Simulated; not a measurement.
## Geometry relaxation, with input and output: IrAs3

System: IrAs3 (4 atoms in the cell).
Method: DFT PBE, scalar-relativistic, plane waves, PAW, no spin polarisation.

The structure was made by swapping elements on the sites of another compound; it need not be a known phase. It belongs to a series of runs on one base structure; here: ReO3 type (Pm-3m, No. 221). Figures and captions count atoms from 1; the log counts them from 0 in places.

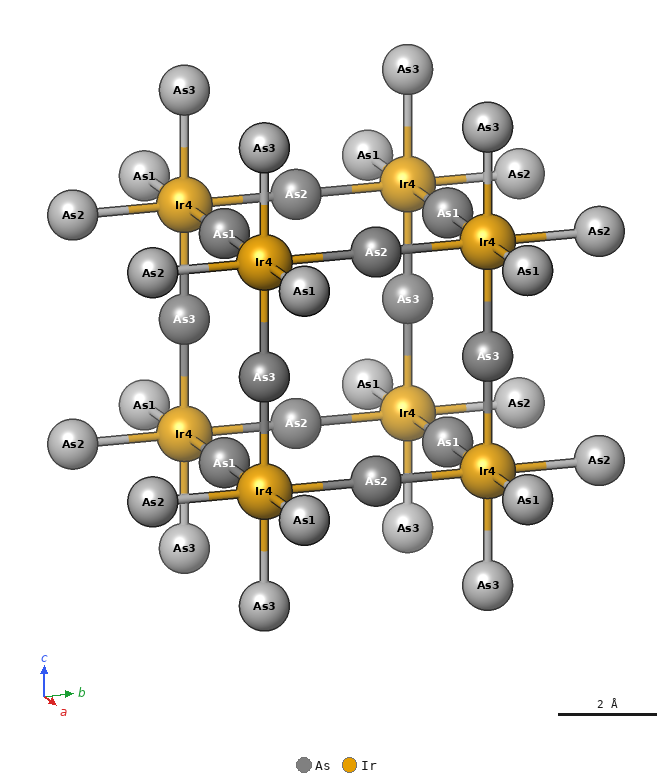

*The starting structure (ball-and-stick view of the cell of the calculation, seen slightly off an axis; neighbours outside the cell are drawn fainter; atoms are numbered from 1 in the order of the input).*

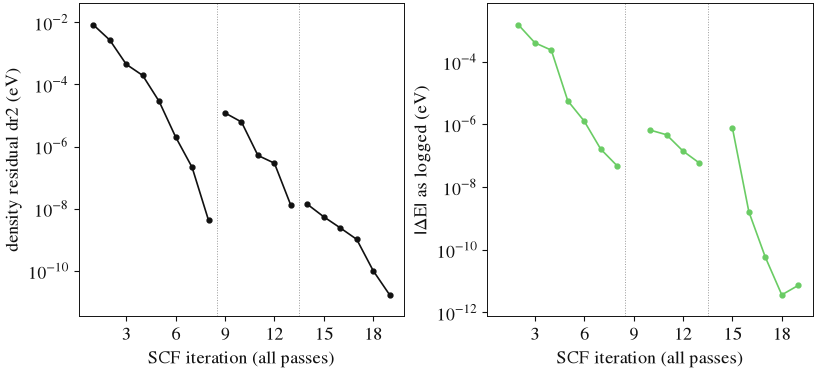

*Convergence of the self-consistent field: density residual dr2 and size of the energy change against the SCF iteration. The dotted lines part the SCF passes of the relaxation: geometry steps, rejected trials and re-solves on a re-selected basis.*

The passes take 8, 5 and 6 iterations.

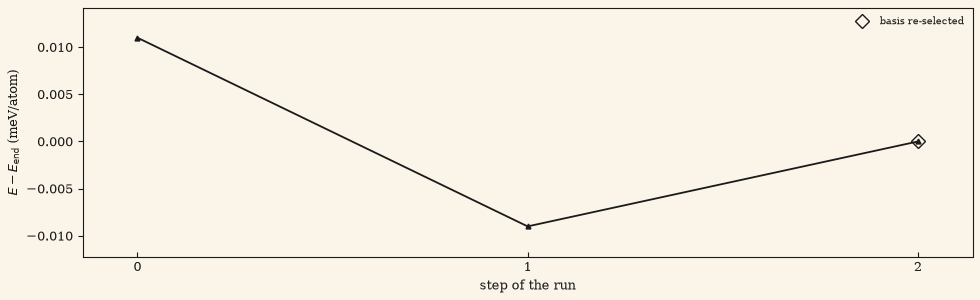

*Progress of the relaxation, step by step (the first geometry is step 0 here and step 1 in the log).*

The atoms keep their places relative to the cell (all moves are under 0.005 Å). The volume changes by −0.2 %, with a = b = c 4.887 → 4.884 Å (−0.1 %). The space group stays Pm-3m (No. 221). Over 1 geometry step the energy falls by next to nothing (0.0 meV per atom). All forces vanish by symmetry, so only the cell relaxes. The pressure goes from −0.09 to 0.02 GPa. A last SCF at the same geometry on a re-selected plane-wave basis shifts the energy by +0.0 meV per atom.

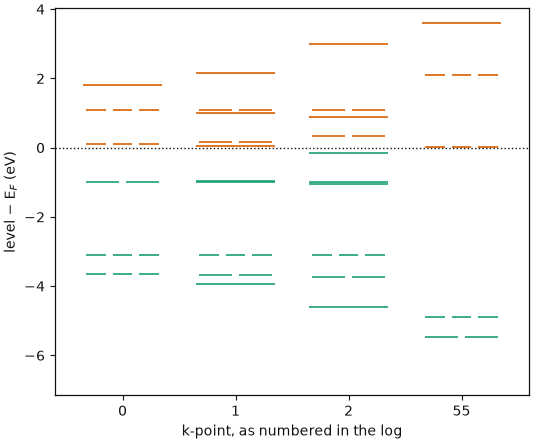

*Kohn–Sham levels near the Fermi level (dotted) at the few k-points that the log prints; levels within 0.02 eV of each other stand side by side.*

The system is metallic on the full mesh.

These pictures come from the run below.

## Input file
```yaml
crystal:
  lattice:
    - [4.8872744866, 0.0, 0.0]
    - [0.0, 4.8872744866, 0.0]
    - [0.0, 0.0, 4.8872744866]
  atoms:
    - { symbol: As, position: [0.5, 0.0, 0.0] }
    - { symbol: As, position: [0.0, 0.5, 0.0] }
    - { symbol: As, position: [0.0, 0.0, 0.5] }
    - { symbol: Ir, position: [0.0, 0.0, 0.0] }
basis:
  ecutwfc: 420
kpoints:
  mp_grid: { grid: [10, 10, 10] }
hamiltonian:
  xc: pbe
scf:
  occupations: { method: gaussian, width: 0.1 }
output:
  forces: true
  stress: true
  eigenvalues: true
relax:
  adjacent_minimum: "off"
  f_tol: 0.01
  max_steps: 80
  cell: { stress_tol: 0.05 }
```

Launch command:
```bash
dft run input.yaml --threads 1 --pin off --max-ram 2560MiB --backend cpu --events-out ev --progress --plain --runs-dir out
```

## The program's output
```
Engine: dft, aarch64-unknown-linux-gnu
Pseudopotentials: kind: paw
Pseudopotential: As, paw, valence charge 15, recommended cutoff 420 eV (normal), As.paw
Pseudopotential: Ir, paw, valence charge 17, recommended cutoff 420 eV (normal), Ir.paw
Functional definition: PBE
  parameter kappa = 0.804
  parameter beta = 0.06672455060314922
  exchange = pbe_x(kappa = kappa, mu = beta*pi^2/3)
  correlation = pbe_c(beta = beta)
Crystal: 4 atoms, lattice volume = 116.735 Å³
Basis set: ecut = 420 eV, 2301 PW (Γ), exchange–correlation on 72×72×72 points (8 copies of the dense FFT grid, shifted against one another)
Bands: 38, of which v1, the nominal top of the filled ones, is band 31 counted from 1 (30 counted from 0)
Symmetry: 48 space group operations
Space group: Pm-3m (ITA 221), of the structure as read, at distance tolerance 4.9e-5 Å
k-points: 56 of 1000
Non-local potential: As, projectors of the file, l = 0: 2, l = 1: 2, l = 2: 3, l = 3: 1
Non-local potential: Ir, projectors of the file, l = 0: 3, l = 1: 2, l = 2: 2, l = 3: 1
PAW form: soft (Blöchl's): semilocal exchange-correlation on the pseudo side does not see the compensation charge
PAW one-centre angular grid: As, 590 points (default); XC on 64 Gauss nodes
PAW one-centre angular grid: Ir, 590 points (default); XC on 64 Gauss nodes
Initial density: superposition of atomic densities (neutral atoms: chi_scale 0, normalization atom), corrected by the library's trained network
Initial wavefunctions: pseudopotential atomic-orbital guess
Functional: x = pbe(κ = 0.804, μ = 0.2195149727645171), c = pbe(β = 0.06672455060314922)
SCF iter   1: F=—  HF=-26500.119335 eV  |F-HF|=—  |Δ(HF+E_count)|=         —  Δρ=2.21e-3  dr2=8.33e-3  ethr=1.77e-3  ⟨swp⟩=6.0  Hψ=8034  notcnv=0
preconditioner: auto → LDOS  [metal: Δε(μ)=0.010 eV  Ē_g=7.854 eV  σ=0.100 eV  W_gap=0.05  n_scr=26 (ndim 8)  ℏωp=16.8 eV  f_vac=0.196  D(μ)=7.74/eV (n_scr^D=80)  β→1.0]
SCF iter   2: F=—  HF=-26500.120858 eV  |F-HF|=—  |Δ(HF+E_count)|=   1.52e-3  Δρ=9.12e-4  dr2=2.69e-3  ethr=1.34e-5  ⟨swp⟩=2.0  Hψ=3385  notcnv=0  defer=47
SCF iter   3: F=—  HF=-26500.121265 eV  |F-HF|=—  |Δ(HF+E_count)|=   4.06e-4  Δρ=3.61e-4  dr2=4.46e-4  ethr=4.34e-6  ⟨swp⟩=2.0  Hψ=3395  notcnv=0  defer=47
SCF iter   4: F=—  HF=-26500.121029 eV  |F-HF|=—  |Δ(HF+E_count)|=   2.36e-4  Δρ=2.86e-4  dr2=1.95e-4  ethr=7.19e-7  ⟨swp⟩=2.0  Hψ=3559  notcnv=0  defer=47
SCF iter   5: F=—  HF=-26500.121034 eV  |F-HF|=—  |Δ(HF+E_count)|=   5.71e-6  Δρ=1.12e-4  dr2=2.84e-5  ethr=3.15e-7  ⟨swp⟩=2.5  Hψ=2976  notcnv=0  defer=47
SCF iter   6: F=—  HF=-26500.121033 eV  |F-HF|=—  |Δ(HF+E_count)|=   1.28e-6  Δρ=2.82e-5  dr2=2.04e-6  ethr=4.57e-8  ⟨swp⟩=3.0  Hψ=3602  notcnv=0  defer=47
SCF iter   7: F=—  HF=-26500.121033 eV  |F-HF|=—  |Δ(HF+E_count)|=   1.64e-7  Δρ=1.02e-5  dr2=2.15e-7  ethr=3.28e-9  ⟨swp⟩=1.9  Hψ=2171  notcnv=0  defer=47
SCF iter   8: F=-26500.121033 eV  HF=-26500.121033 eV  |F-HF|=6.29e-9  |Δ(HF+E_count)|=   4.78e-8  Δρ=1.98e-6  dr2=4.21e-9  ethr=1.61e-10  ⟨swp⟩=8.2  Hψ=7775  notcnv=0
SCF 1 converged in 8 iterations: F = -26500.121033 eV  dr2 = 4.21e-9
  greatest PAW one-centre occupation: 1.000 electrons in one spin orbital (limit 2), on the Ir atom at site 3 (counted from 0), in its partial waves of l = 0
relax step   1: F+E_penalty+E_count = -26500.12103301 eV  Δ(F+E_penalty+E_count) = +0.000e0 eV  max|allowed force component| = 1.420e-29 eV/Å  Δτ_max = 0.0000 Å  P = -0.094 GPa  Ω = 116.735 Å³  (8 SCF iters, dr2 threshold 1.00e-7 eV, accepted)
Crystal: 4 atoms, lattice volume = 116.526 Å³
Initial density: handed on by an earlier stage of this run
Initial wavefunctions: those handed on with the density
iter 1 solved again at ethr=3.01e-8 eV; its pass at ethr=3.10e-3 eV (dr2=1.87e-5 eV) is discarded
SCF iter   1: F=—  HF=-26500.121114 eV  |F-HF|=—  |Δ(HF+E_count)|=         —  Δρ=9.53e-5  dr2=1.21e-5  ethr=3.01e-8  ⟨swp⟩=2.0  Hψ=9209  notcnv=0
preconditioner: auto → LDOS  [metal: Δε(μ)=0.007 eV  Ē_g=7.869 eV  σ=0.100 eV  W_gap=0.04  n_scr=26 (ndim 8)  ℏωp=16.9 eV  f_vac=0.181  D(μ)=7.65/eV (n_scr^D=80)  β→1.0]
SCF iter   2: F=—  HF=-26500.121113 eV  |F-HF|=—  |Δ(HF+E_count)|=   6.62e-7  Δρ=4.90e-5  dr2=6.20e-6  ethr=1.95e-8  ⟨swp⟩=1.0  Hψ=2128  notcnv=0
SCF iter   3: F=—  HF=-26500.121113 eV  |F-HF|=—  |Δ(HF+E_count)|=   4.70e-7  Δρ=1.34e-5  dr2=5.18e-7  ethr=9.99e-9  ⟨swp⟩=2.1  Hψ=3632  notcnv=0
SCF iter   4: F=—  HF=-26500.121113 eV  |F-HF|=—  |Δ(HF+E_count)|=   1.42e-7  Δρ=1.05e-5  dr2=2.92e-7  ethr=8.36e-10  ⟨swp⟩=2.0  Hψ=3644  notcnv=0
SCF iter   5: F=-26500.121113 eV  HF=-26500.121113 eV  |F-HF|=2.92e-9  |Δ(HF+E_count)|=   5.85e-8  Δρ=2.23e-6  dr2=1.28e-8  ethr=3.53e-11  ⟨swp⟩=3.2  Hψ=7776  notcnv=0
SCF 2 converged in 5 iterations: F = -26500.121113 eV  dr2 = 1.28e-8
relax step   2: F+E_penalty+E_count = -26500.12111268 eV  Δ(F+E_penalty+E_count) = -7.967e-5 eV  max|allowed force component| = 1.183e-30 eV/Å  Δτ_max = 0.0000 Å  P = +0.016 GPa  Ω = 116.526 Å³  energy of the carried Pulay correction = +2.903e-5 eV  (5 SCF iters, dr2 threshold 2.19e-8 eV, accepted)
Initial wavefunctions: pseudopotential atomic-orbital guess (no wavefunctions were taken with the density)
iter 1 solved again at ethr=1.03e-7 eV; its pass at ethr=3.10e-3 eV (dr2=6.37e-5 eV) is discarded
SCF iter   1: F=—  HF=-26500.121078 eV  |F-HF|=—  |Δ(HF+E_count)|=         —  Δρ=3.63e-6  dr2=1.39e-8  ethr=1.03e-7  ⟨swp⟩=3.6  Hψ=13093  notcnv=0
eigensolver tolerance schedule: the retry pair's looser diagonalisation over-reported the residual by 4599.04 of it (diagonalisation noise at 0.18 of the residual, at the tolerance the schedule requests for it); recorded, not acted on — ethr = c·dr2/N_el stays at c = 1.0e-1
preconditioner: auto → LDOS  [metal: Δε(μ)=0.007 eV  Ē_g=7.868 eV  σ=0.100 eV  W_gap=0.04  n_scr=26 (ndim 8)  ℏωp=16.9 eV  f_vac=0.181  D(μ)=7.65/eV (n_scr^D=80)  β→1.0]
SCF iter   2: F=—  HF=-26500.121077 eV  |F-HF|=—  |Δ(HF+E_count)|=   7.83e-7  Δρ=1.39e-6  dr2=5.47e-9  ethr=2.23e-11  ⟨swp⟩=3.0  Hψ=4380  notcnv=0
SCF iter   3: F=—  HF=-26500.121077 eV  |F-HF|=—  |Δ(HF+E_count)|=   1.64e-9  Δρ=8.36e-7  dr2=2.41e-9  ethr=8.83e-12  ⟨swp⟩=2.0  Hψ=3584  notcnv=0
SCF iter   4: F=—  HF=-26500.121077 eV  |F-HF|=—  |Δ(HF+E_count)|=  5.82e-11  Δρ=7.69e-7  dr2=1.03e-9  ethr=3.88e-12  ⟨swp⟩=2.0  Hψ=3643  notcnv=0
SCF iter   5: F=—  HF=-26500.121077 eV  |F-HF|=—  |Δ(HF+E_count)|=  3.64e-12  Δρ=2.32e-7  dr2=1.01e-10  ethr=1.66e-12  ⟨swp⟩=1.9  Hψ=2233  notcnv=0
SCF iter   6: F=-26500.121077 eV  HF=-26500.121077 eV  |F-HF|=1.46e-11  |Δ(HF+E_count)|=  7.28e-12  Δρ=8.56e-8  dr2=1.68e-11  ethr=1.00e-12  ⟨swp⟩=4.3  Hψ=6649  notcnv=0
SCF 3 converged in 6 iterations: F = -26500.121077 eV  dr2 = 1.68e-11
relax step   3: F+E_penalty+E_count = -26500.12107710 eV  Δ(F+E_penalty+E_count) = +3.558e-5 eV  max|allowed force component| = 1.816e-30 eV/Å  Δτ_max = 0.0000 Å  P = +0.016 GPa  Ω = 116.526 Å³  stress off target by 1.62e-2 GPa  SCF on the basis re-selected at this cell (its energy is not comparable with the rows above)  (6 SCF iters)
basis re-selected at this cell: Δ(F+E_penalty+E_count) = +3.558e-5 eV, ΔP = +0.000 GPa vs the last step (what re-selecting the basis moved, of the pressure what is left beyond the Pulay correction that the steps carried, after the strain that the cell walked since its last selection, with what the two solves' SCF thresholds leave and, on support functions, any second-order correction that the steps lacked; it is no measure of the basis error at this ecutwfc). This SCF's stress stands 1.62e-2 GPa from its target on what of the cell is left free (relax.cell.stress_tol is 5.00e-2 GPa) and its largest allowed force component is 1.82e-30 eV/Å (relax.f_tol is 1.00e-2 eV/Å): within both
SCF converged after 6 iterations
Free energy (F): -26500.121077 eV
Harris-Foulkes:  -26500.121077 eV  (|F-HF|=1.46e-11)
Internal energy: -26500.082829 eV  (E = F + TS)
E sigma→0 (E₀):  -26500.101953 eV
Entropy (-TS):   -0.038248 eV (-9.562 meV/atom)
Fermi energy:    7.223153 eV
--- Per-component energies (eV) ---
  E_band       = -1236.735162
  E_kinetic    = 927.924403
  E_local      = -9545.744440  (includes V_loc(G=0)·N_el)
  E_nonlocal   = -1938.254732
  E_hartree    = 4692.780488
  E_xc         = -501.099309
  E_vxc        = -531.496620  (∫ρ·V_xc dr)
  E_paw        = -14728.356491  (= ΣΔE_a)
  E_vpaw       = 465.275340  (= ΣTr[D̂ρ^β])
  E_aug_tail   = 0.000077  (compensation charges beyond the density's cutoff)
  E_ewald      = -5407.332826
  E_smearing   = -0.038248  (= −TS)
  E_closure    = 0.000000  (closes the sum)
  Σ components = -26500.121077   (vs F -26500.121077, Δ=0.00e0)
--- Forces (eV/Å), atoms counted from 1 ---
  atom   1  As    -0.00000000     0.00000000    -0.00000000
  atom   2  As     0.00000000    -0.00000000    -0.00000000
  atom   3  As     0.00000000    -0.00000000    -0.00000000
  atom   4  Ir     0.00000000     0.00000000    -0.00000000
  max |Σ_I F_I| component: 2.20e-30 eV/Å
--- Stress (GPa, compression-positive) ---
        0.016221       0.000000      -0.000000
        0.000000       0.016221       0.000000
       -0.000000       0.000000       0.016221
  P = ⅓ Tr σ = 0.0162 GPa (0.162 kbar)
--- Band table (eV; the first three rows and the last of 56) ---
  k-point 0: bands = ["-85.1775", "-42.1498", "-42.1498", "-42.1498", "-28.8880", "-28.8880", "-28.8873", "-28.8873", "-28.8873", "-28.8827", "-28.8706", "-28.8676", "-28.8676", "-28.8583", "-28.8583", "-28.8583", "-28.8463", "-28.8463", "-28.8463", "-5.4643", "-3.3309", "-3.3309", "3.5806", "3.5806", "3.5806", "4.1267", "4.1267", "4.1267", "6.2366", "6.2366", "7.3380", "7.3380", "7.3380", "8.3135", "8.3135", "8.3135", "9.0425", "12.6382"]
  k-point 1: bands = ["-85.1775", "-42.1501", "-42.1498", "-42.1498", "-28.8880", "-28.8879", "-28.8873", "-28.8873", "-28.8873", "-28.8828", "-28.8702", "-28.8676", "-28.8669", "-28.8583", "-28.8580", "-28.8580", "-28.8466", "-28.8466", "-28.8463", "-5.4195", "-3.3357", "-3.3274", "3.2786", "3.5516", "3.5516", "4.1275", "4.1275", "4.1281", "6.2384", "6.2612", "7.2595", "7.3978", "7.3978", "8.2174", "8.3127", "8.3127", "9.3779", "12.9167"]
  k-point 2: bands = ["-85.1775", "-42.1510", "-42.1498", "-42.1498", "-28.8880", "-28.8875", "-28.8873", "-28.8873", "-28.8873", "-28.8832", "-28.8698", "-28.8676", "-28.8646", "-28.8583", "-28.8570", "-28.8570", "-28.8474", "-28.8474", "-28.8463", "-5.2951", "-3.3525", "-3.3182", "2.6334", "3.4779", "3.4779", "4.1315", "4.1315", "4.1316", "6.1778", "6.2441", "7.0670", "7.5530", "7.5530", "8.1038", "8.3081", "8.3081", "10.2232", "13.4058"]
  k-point 55: bands = ["-85.1774", "-42.1535", "-42.1535", "-42.1535", "-28.8891", "-28.8865", "-28.8865", "-28.8865", "-28.8864", "-28.8864", "-28.8578", "-28.8578", "-28.8578", "-28.8524", "-28.8524", "-28.8524", "-28.8506", "-28.8506", "-28.8506", "-3.2546", "-3.2546", "-3.2546", "-0.0126", "1.7521", "1.7521", "2.3229", "2.3229", "2.3229", "7.2459", "7.2459", "7.2459", "9.3292", "9.3292", "9.3292", "10.8204", "13.9946", "13.9946", "13.9946"]
--- Relaxed structure (2 steps of the walk, 2 accepted, 1 SCFs on fresh bases) ---
  F+E_penalty+E_count = -26500.12107710 eV   max|allowed force component| = 1.816e-30 eV/Å   (the final SCF, on the basis selected at the relaxed cell)
  cell:  # Å, volume = 116.5261 Å³
    - [4.884360645302303, 0.0, 0.0]
    - [3.209883240645393e-35, 4.884360645302303, 0.0]
    - [-3.209883240645393e-35, 0.0, 4.884360645302303]
  atoms:
    - { symbol: As, position: [0.5, -3.3600458545618965e-48, -1.4933537131386208e-48] }
    - { symbol: As, position: [3.7351886823538434e-49, 0.5, 1.4933537131386208e-48] }
    - { symbol: As, position: [1.6800330776462019e-47, 7.466768565693102e-49, 0.5] }
    - { symbol: Ir, position: [-3.2480443260765e-47, 2.9867074262772416e-48, 2.9867074262772416e-48] }
```

## Trajectory as extended XYZ (Å, eV, eV/Å), 3 frames, from step=1 to step=3
```
4
Lattice="4.8873 0.0000 0.0000 0.0000 4.8873 0.0000 0.0000 0.0000 4.8873" Properties=species:S:1:pos:R:3:forces:R:3 step=1 energy=-26500.12103 pressure_GPa=-0.09
As    2.4436    0.0000    0.0000    0.0000   0.0000   0.0000
As    0.0000    2.4436    0.0000    0.0000   0.0000   0.0000
As    0.0000    0.0000    2.4436    0.0000   0.0000   0.0000
Ir    0.0000    0.0000    0.0000    0.0000   0.0000   0.0000
4
Lattice="4.8844 0.0000 0.0000 0.0000 4.8844 0.0000 0.0000 0.0000 4.8844" Properties=species:S:1:pos:R:3:forces:R:3 step=2 energy=-26500.12111 pressure_GPa=0.02
As    2.4422    0.0000    0.0000    0.0000   0.0000   0.0000
As    0.0000    2.4422    0.0000    0.0000   0.0000   0.0000
As    0.0000    0.0000    2.4422    0.0000   0.0000   0.0000
Ir    0.0000    0.0000    0.0000    0.0000   0.0000   0.0000
4
Lattice="4.8844 0.0000 0.0000 0.0000 4.8844 0.0000 0.0000 0.0000 4.8844" Properties=species:S:1:pos:R:3:forces:R:3 step=3 energy=-26500.12108 pressure_GPa=0.02
As    2.4422    0.0000    0.0000    0.0000   0.0000   0.0000
As    0.0000    2.4422    0.0000    0.0000   0.0000   0.0000
As    0.0000    0.0000    2.4422    0.0000   0.0000   0.0000
Ir    0.0000    0.0000    0.0000    0.0000   0.0000   0.0000
```

## Key numbers

```json
{"quantity": "outcome", "value": "converged"}
{"quantity": "space group (tolerance 0.01 Å)", "value": "Pm-3m (221)"}
{"quantity": "electrons treated", "value": "62"}
{"quantity": "free energy", "value": "−26500.1211 eV"}
{"quantity": "Fermi energy", "value": "7.223 eV"}
{"quantity": "gap on the k-point mesh", "value": "none (metallic)"}
{"quantity": "pressure", "value": "0.02 GPa"}
{"quantity": "final volume", "value": "116.53 Å³"}
{"quantity": "largest force (length of the vector) at the end", "value": "under 0.001 eV/Å"}
{"quantity": "final cell", "value": "a = 4.884 Å, b = 4.884 Å, c = 4.884 Å, α = 90.00°, β = 90.00°, γ = 90.00°"}
{"quantity": "hardware", "value": "1 thread of Arm Neoverse V2, 112 GiB of memory available, shared host"}
{"quantity": "wall time", "value": "41 s"}
{"quantity": "peak memory", "value": "0.49 GiB"}
```

## Remarks

Spin–orbit coupling is left out, which matters for Ir.
